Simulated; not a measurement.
**Band-structure calculation, with input and output: AlGaN2**

AlGaN2 (R3m, 4 atoms in the cell), computed with DFT, r2SCAN, plane waves, PAW, no spin polarisation.

The structure was built on a prototype by a generator; it need not be a known phase. The geometry comes from this level: r2SCAN (a point of a series of strains). It belongs to a series of runs on one base structure; here: hydrostatic strain +5.9%.

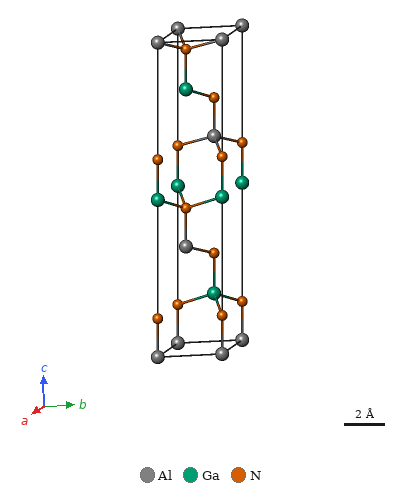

Fig. 1: The structure as given in the input (ball-and-stick view of the cell 3 times as large as that of the calculation, set on its symmetry axes, seen slightly off an axis). Near neighbours in the crystal (not all of them lie inside the picture): Al has 4 N at 1.99 to 2.02 Å; Ga has 4 N at 2.05 to 2.08 Å; N has 3 Al at 2.02 Å and 1 Ga at 2.08 Å; N has 1 Al at 1.99 Å and 3 Ga at 2.05 Å.

**Input file**
```yaml
crystal:
  lattice:
    - [1.6608466927, 0.9588902851, 5.4242989325]
    - [-1.6608466927, 0.9588902851, 5.4242989325]
    - [0.0, -1.9177805703, 5.4242989325]
  atoms:
    - { symbol: Al, position: [1.0000219839, 2.19839e-05, 2.19839e-05] }
    - { symbol: Ga, position: [0.5001078087, 0.5001078087, 0.5001078087] }
    - { symbol: "N", position: [0.3722370735, 0.3722370735, 0.3722370735] }
    - { symbol: "N", position: [0.8776331339, 0.8776331339, 0.8776331339] }
kpoints:
  mp_grid: { grid: [10, 10, 10] }
  band_path:
    path:
      - [0.0, 0.0, 0.0]
      - [-0.5, -0.5, -0.5]
      - [-0.5, -0.1875000281, -0.8124999719]
      - [-0.1875000281, 0.1875000281, -0.5]
      - [0.0, 0.0, -0.5]
      - [0.0, 0.343750014, -0.343750014]
      - [-0.343750014, 0.0, -0.656249986]
      - [-0.5, 0.0, -0.5]
    npoints: 1
hamiltonian:
  xc: r2scan
scf:
  occupations: { method: fixed }
  n_extra_bands: 5
output:
  forces: true
  stress: true
  eigenvalues: true
```

**What the program printed**
```
basis.fft_grid_basis auto: the FFT boxes are laid along the combinations [[1, 0, -1], [0, 1, -1], [0, 0, 1]] of the cell's own vectors, 3.322, 3.322 and 5.753 Å long. The dense box has 25×25×45 points. Along the cell's own vectors, as sized, it would have 45×45×45, 3.24 times as many. Of the 6 symmetry operations that the crystal satisfies within crystal.symmetry.tolerance (time reversal apart; of a slab, those that keep its plane) the dense box along the cell's own vectors carries 6, and the one as laid loses 4 of those. basis.fft_grid_basis: typed keeps the cell's own vectors: state it where this run's energies or levels are differenced outside the engine with another run's, or held beside a run that keeps those vectors.
scf.n_extra_bands = 5 over 13 filled bands (N_el = 26.0): the run solves 18 bands
Engine: dft, aarch64-unknown-linux-gnu
Pseudopotentials: kind: paw
Pseudopotential: Al, paw, valence charge 3, recommended cutoff 500 eV (meta_gga), Al.paw
Pseudopotential: Ga, paw, valence charge 13, recommended cutoff 500 eV (meta_gga), Ga.paw
Pseudopotential: N, paw, valence charge 5, recommended cutoff 500 eV (meta_gga), N.paw
Functional definition: r2SCAN
  parameter k0 = 0.174
  parameter k1 = 0.065
  parameter a1 = 4.9479
  exchange = r2scan_x(k0 = k0, k1 = k1, a1 = a1)
  correlation = r2scan_c
Crystal: 4 atoms, lattice volume = 51.831 Å³
Basis set: ecut = 500 eV, 1297 PW (Γ), FFT grids on a1−a3, a2−a3, a3, exchange–correlation on 100×100×180 points (64 copies of the dense FFT grid, shifted against one another)
Bands: 18, of which v1, the nominal top of the filled ones, is band 13 counted from 1 (12 counted from 0)
Symmetry: 6 space group operations
Space group: R3m (ITA 160), of the structure as read, at distance tolerance 3.7e-5 Å
k-points: 116 of 1000 (time reversal used)
Non-local potential: Al, projectors of the file, l = 0: 2, l = 1: 2, l = 2: 1
Non-local potential: Ga, projectors of the file, l = 0: 2, l = 1: 2, l = 2: 3, l = 3: 1
Non-local potential: N, projectors of the file, l = 0: 2, l = 1: 2, l = 2: 1
PAW form: soft (Blöchl's): semilocal exchange-correlation on the pseudo side does not see the compensation charge
PAW frozen core: Al, regenerated for the run's functional (the file was generated under x = pbe(κ = 0.804, μ = 0.2195149727645171), c = pbe(β = 0.06672455060314922))
PAW frozen core: Ga, regenerated for the run's functional (the file was generated under x = pbe(κ = 0.804, μ = 0.2195149727645171), c = pbe(β = 0.06672455060314922))
PAW frozen core: N, regenerated for the run's functional (the file was generated under x = pbe(κ = 0.804, μ = 0.2195149727645171), c = pbe(β = 0.06672455060314922))
PAW one-centre angular grid: Al, 302 points (default); XC on 160 Gauss nodes
PAW one-centre angular grid: Ga, 590 points (default); XC on 160 Gauss nodes
PAW one-centre angular grid: N, 302 points (default); XC on 160 Gauss nodes
Initial density: superposition of atomic densities (neutral atoms: chi_scale 0, normalization atom), corrected by the library's trained network
Initial wavefunctions: pseudopotential atomic-orbital guess
Functional: x = r2scan, c = r2scan; τ floored in thin density (d = 2e-4 eV/Å³)
SCF iter   1: F=—  HF=-5103.990815 eV  |F-HF|=—  |Δ(HF+E_count)|=         —  Δρ=9.17e-3  dr2=2.59e-2  dr2_τ=1.46e-1  ethr=1.77e-3  ⟨swp⟩=4.8  Hψ=8731  notcnv=0  defer=306
preconditioner: auto → none  [insulator: Δε(μ)=1.961 eV  Ē_g=16.169 eV  n_scr=16 (ndim 8)  ℏωp=26.3 eV  f_vac=0.000  ε∞_Penn≈3.6]
SCF iter   2: F=—  HF=-5104.058291 eV  |F-HF|=—  |Δ(HF+E_count)|=   6.75e-2  Δρ=4.20e-3  dr2=5.48e-3  dr2_τ=2.89e-4  ethr=9.96e-5  ⟨swp⟩=2.4  Hψ=4827  notcnv=0  defer=348
SCF iter   3: F=—  HF=-5104.058030 eV  |F-HF|=—  |Δ(HF+E_count)|=   2.61e-4  Δρ=2.53e-3  dr2=1.73e-3  dr2_τ=1.48e-4  ethr=2.11e-5  ⟨swp⟩=2.0  Hψ=3503  notcnv=0  defer=348
SCF iter   4: F=—  HF=-5104.057990 eV  |F-HF|=—  |Δ(HF+E_count)|=   3.99e-5  Δρ=1.12e-3  dr2=7.59e-4  dr2_τ=1.15e-4  ethr=6.67e-6  ⟨swp⟩=2.0  Hψ=3004  notcnv=0  defer=348
SCF iter   5: F=—  HF=-5104.057828 eV  |F-HF|=—  |Δ(HF+E_count)|=   1.62e-4  Δρ=2.11e-4  dr2=2.35e-5  dr2_τ=3.26e-6  ethr=2.92e-6  ⟨swp⟩=2.0  Hψ=2821  notcnv=0  defer=348
SCF iter   6: F=—  HF=-5104.057823 eV  |F-HF|=—  |Δ(HF+E_count)|=   4.32e-6  Δρ=6.96e-5  dr2=1.43e-6  dr2_τ=1.16e-7  ethr=9.04e-8  ⟨swp⟩=2.1  Hψ=2822  notcnv=0  defer=116
SCF iter   7: F=—  HF=-5104.057824 eV  |F-HF|=—  |Δ(HF+E_count)|=   2.78e-7  Δρ=2.77e-5  dr2=3.03e-7  dr2_τ=9.82e-9  ethr=5.51e-9  ⟨swp⟩=2.0  Hψ=2671  notcnv=0  defer=116
SCF iter   8: F=-5104.057824 eV  HF=-5104.057824 eV  |F-HF|=1.11e-8  |Δ(HF+E_count)|=   2.44e-8  Δρ=5.20e-6  dr2=1.67e-8  dr2_τ=1.26e-9  ethr=3.85e-10  ⟨swp⟩=9.3  Hψ=11124  notcnv=0
SCF 1 converged in 8 iterations: F = -5104.057824 eV  dr2 = 1.67e-8
  greatest PAW one-centre occupation: 0.995 electrons in one spin orbital (limit 2), on the Ga atom at site 1 (counted from 0), in its partial waves of l = 2
NSCF: frozen V_eff on 8 k-points
SCF converged after 8 iterations
Free energy (F): -5104.057824 eV
Harris-Foulkes:  -5104.057824 eV  (|F-HF|=1.11e-8)
Internal energy: -5104.057824 eV  (E = F + TS)
E sigma→0 (E₀):  -5104.057824 eV
Fermi energy:    6.177560 eV
--- Per-component energies (eV) ---
  E_band       = -60.150907
  E_kinetic    = 393.436325
  E_local      = -2688.327677  (includes V_loc(G=0)·N_el)
  E_nonlocal   = 528.791218
  E_hartree    = 1211.679385
  E_xc         = -215.698843
  E_vxc        = -256.203176  (∫ρ·V_xc dr)
  E_paw        = -2738.758477  (= ΣΔE_a)
  E_vpaw       = -475.334860  (= ΣTr[D̂ρ^β])
  E_aug_tail   = -0.000015  (compensation charges beyond the density's cutoff)
  E_vtau       = 14.126850  (kinetic-family band-sum trace: ∫τ·v_τ [+ j·A + Jᵃ·Aᵃ] dr)
  E_ewald      = -1594.407432
  E_core_change = -0.772307  (= ΣΔE_core)
  E_smearing   = -0.000000  (= −TS)
  E_closure    = -0.000000  (closes the sum)
  Σ components = -5104.057824   (vs F -5104.057824, Δ=0.00e0)
--- Forces (eV/Å), atoms counted from 1 ---
  atom   1  Al    -0.00000000    -0.00000000     0.00167322
  atom   2  Ga    -0.00000000    -0.00000000     0.00046662
  atom   3  N      0.00000000     0.00000000    -0.00082958
  atom   4  N      0.00000000     0.00000000    -0.00124902
  max |Σ_I F_I| component: 6.12e-5 eV/Å
--- Stress (GPa, compression-positive) ---
      -24.709695      -0.000000       0.000000
       -0.000000     -24.709695      -0.000000
        0.000000      -0.000000     -24.549829
  P = ⅓ Tr σ = -24.6564 GPa (-246.564 kbar)
--- Band table (eV; the first three rows and the last of 116) ---
  k-point 0: bands = ["-9.0606", "-8.2766", "-7.4537", "-7.4537", "-7.2797", "-7.2797", "-6.5582", "0.3900", "5.3671", "5.3671", "6.0731", "6.1776", "6.1776", "8.1500", "11.5071", "15.0452", "16.4290", "16.4290"]
  k-point 1: bands = ["-8.9814", "-8.2538", "-7.4420", "-7.4295", "-7.2860", "-7.2798", "-6.5112", "0.5291", "4.8591", "5.2827", "5.3117", "6.0016", "6.0370", "8.9543", "12.0168", "14.4612", "16.2057", "16.6659"]
  k-point 2: bands = ["-8.7882", "-8.1835", "-7.4132", "-7.3567", "-7.2829", "-7.2779", "-6.3841", "0.9166", "3.7747", "3.9596", "5.0778", "5.6874", "5.7221", "10.1714", "12.8007", "13.7185", "15.5095", "16.6720"]
  k-point 115: bands = ["-8.7886", "-8.3207", "-7.4538", "-7.4538", "-7.2793", "-7.2793", "-7.0569", "2.2736", "3.2458", "5.4912", "5.4912", "6.0059", "6.0059", "10.2102", "11.0887", "15.0624", "15.8947", "16.9991"]
```

**File bands.tsv**
```
# k_distance	band_0	band_1	band_2	band_3	band_4	band_5	band_6	band_7	band_8	band_9	band_10	band_11	band_12	band_13	band_14	band_15	band_16	band_17
# fermi_ev = 6.177560
# lock_threshold_ev = 1e-6
# [0, 0, 0] at k_distance = 0.000000
# [-0.5, -0.5, -0.5] at k_distance = 0.579170
# [-0.5, -0.1875000281, -0.8124999719] at k_distance = 1.761396
# [-0.1875000281, 0.1875000281, -0.5] at k_distance = 2.170931
# [0, 0, -0.5] at k_distance = 2.880266
# [0, 0.343750014, -0.343750014] at k_distance = 3.559403
# [-0.343750014, 0, -0.656249986] at k_distance = 3.951503
# [-0.5, 0, -0.5] at k_distance = 4.542616
# levels_relative_to = fermi_ev
# free_energy_ev = -5104.057824
# largest_residual_norms_ev = 5.717e-4 2.070e-4 8.201e-4 9.727e-4 4.937e-4 6.020e-4 5.425e-4 7.947e-4 1.006e-3 5.935e-4 7.551e-4 7.278e-4 9.165e-4 9.788e-4 6.739e-4 1.055e-3 1.362e-3 1.777e-3
0.000000	-15.238191	-14.454188	-13.631273	-13.631273	-13.457222	-13.457222	-12.735759	-5.787539	-0.810475	-0.810475	-0.104451	0.000000	0.000000	1.972449	5.329518	8.867590	10.251487	10.251487
0.579170	-14.966204	-14.498305	-13.631399	-13.631399	-13.456907	-13.456907	-13.234462	-3.904005	-2.931712	-0.686403	-0.686403	-0.171703	-0.171703	4.032688	4.911189	8.884846	9.717189	10.821566
1.761396	-14.671375	-13.989643	-13.566932	-13.491074	-13.466266	-12.757479	-12.027204	-5.281755	-4.474917	-3.202212	-3.034237	-1.567053	-1.438513	5.704784	6.142981	7.481736	8.767024	10.738165
2.170931	-14.671375	-13.989643	-13.566932	-13.491074	-13.466266	-12.757479	-12.027204	-5.281755	-4.474917	-3.202212	-3.034237	-1.567053	-1.438513	5.704784	6.142981	7.481736	8.767024	10.738165
2.880266	-14.692445	-14.041617	-13.540970	-13.540856	-13.422274	-12.839121	-12.270315	-5.284944	-4.526809	-2.637347	-2.336583	-1.493220	-1.368745	5.603445	5.716665	7.192972	8.860761	10.451232
3.559403	-14.670671	-13.989180	-13.567115	-13.489114	-13.468162	-12.752649	-12.016728	-5.254743	-4.362686	-3.544349	-2.848058	-1.688588	-1.410112	5.623700	6.602378	7.307748	8.709257	10.503580
3.951503	-14.670671	-13.989180	-13.567115	-13.489114	-13.468162	-12.752649	-12.016728	-5.254743	-4.362686	-3.544349	-2.848058	-1.688588	-1.410112	5.623700	6.602378	7.307748	8.709257	10.503580
4.542616	-14.702159	-14.034013	-13.540155	-13.534180	-13.422103	-12.869827	-12.180964	-5.924476	-4.923288	-2.033644	-2.031698	-0.728743	-0.712114	3.672419	4.841572	7.389572	9.091606	10.336002
```

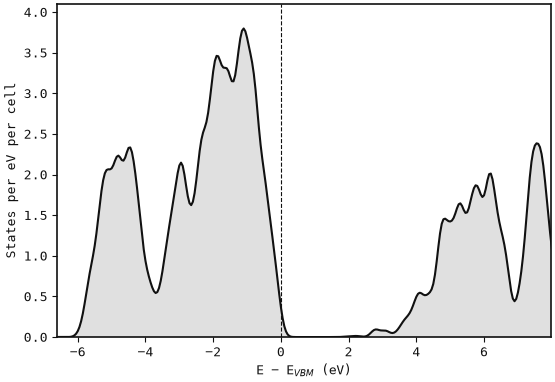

Fig. 2: Density of states (the curve is built from the levels of the k mesh with Gaussians 0.3 eV wide, which also blur the band edges), with energies from the valence-band top. There is a gap of 1.97 eV on the k-point mesh. Small ripples come from the finite k-point mesh.

**Key numbers**

| quantity | value |
| --- | --- |
| outcome | converged |
| space group (tolerance 0.01 Å) | R3m (160) |
| electrons treated | 26 |
| free energy | −5104.0578 eV |
| Fermi energy | 6.178 eV |
| gap on the k-point mesh | 1.97 eV |
| pressure | −24.66 GPa |
| largest force (length of the vector) | 0.002 eV/Å |
| hardware | 4 threads of an Arm (aarch64) CPU, shared host |
| wall time | 8.5 s (CPU time 32 s) |
| peak memory | 0.55 GiB |

The cell is under a tension of 25 GPa at this level, so it is not at its volume of zero pressure.
